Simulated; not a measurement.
Consider SnO$_{2}$.

```
CELL_PARAMETERS angstrom
2.78109 -1.60554 0.02620
2.78125 1.60581 0.02499
-1.93475 -0.00358 8.80947
ATOMIC_POSITIONS crystal
Sn 0.27754 0.23108 0.74692
Sn 0.77708 0.73112 0.24651
O 0.90708 0.86014 0.63479
O 0.14755 0.10204 0.35863
O 0.64801 0.60200 0.85903
O 0.40661 0.36018 0.13440
```

Space group R-3m (the run itself found P1); a cell that goes back to a database of computed crystals (as listed there, or changed since), not necessarily the ambient phase; started from the TiS2-12 prototype, which need not be the ambient phase; changed on purpose from its base cell (shaken).

Computed with DFT, PBEsol, plane waves, PAW.

What will maps of the valence pseudo-density and electron localisation function show?

Answer. Sn–O (2.10 Å): ρ at the midpoint is about 0.63 e/Å³; the ELF peaks at about 0.80 in the valence shell of O, 0.6 Å from its nucleus, and is about 0.25 at the midpoint: no localised pair shows between them.

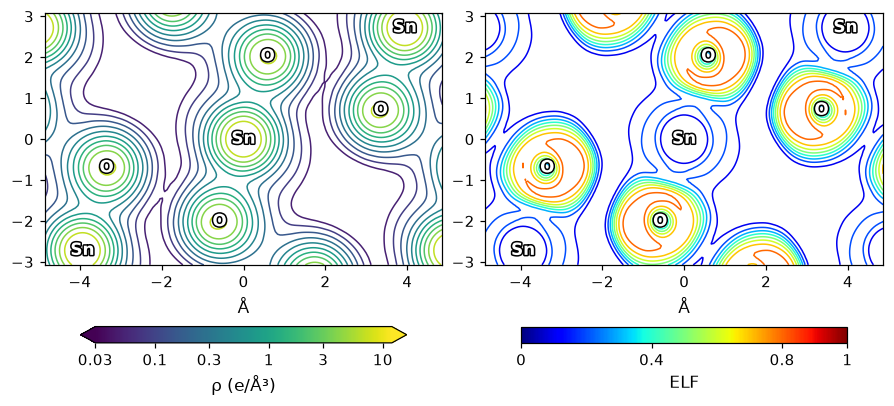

Computed valence pseudo-density and electron localisation function on the (11̄0) plane of the calculation cell, in this order. 

In a PAW calculation such maps are meaningful between the atoms, not at the nuclei.

Cost: the PBEsol relaxation behind this (6 atoms in its input) took 75 s of wall time on 2 threads of Intel Xeon at 2.5 GHz (Skylake/Cascade Lake), with a peak memory of 0.42 GiB. Launch command: `dft run input.yaml --threads 2 --pin off --max-ram 2211MiB --backend cpu --events-out ev --progress --plain --runs-dir out`. The host was shared with other jobs. The program was a development build.
